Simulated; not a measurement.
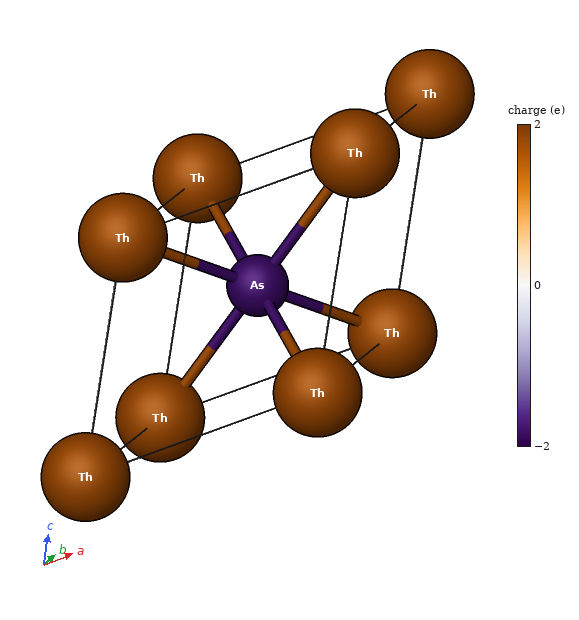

Ball-and-stick representation of a periodic structure, projected slightly off an axis. The simulation cell is outlined; an atom on or near a face, edge or corner is repeated at each equivalent position. The atoms of this ThAs cell are coloured by their Bader charge.

Method: DFT, PAW plane waves, r2SCAN; plane-wave cutoff 500 eV, 10×10×10 k-mesh, Fermi-Dirac smearing of 0.1 eV, no spin polarisation.

### What do the colours say about charge transfer?

Most positive: Th; most negative: As. Charges: about Th +1.8 e; As -1.8 e.

The structure is a generated cell, made by putting these elements into a known structure type (the compound may or may not exist in this form); no relaxation was done. It went into a calculation with the program.

At this level of theory the cell isn't at rest (compressed, at 5 GPa), so its distances can differ from those at equilibrium, the more so the softer the solid.

Time and hardware: the run behind this (2 atoms in its input) needed 13 s of wall time on one thread (processor not recorded). The program was a development build.
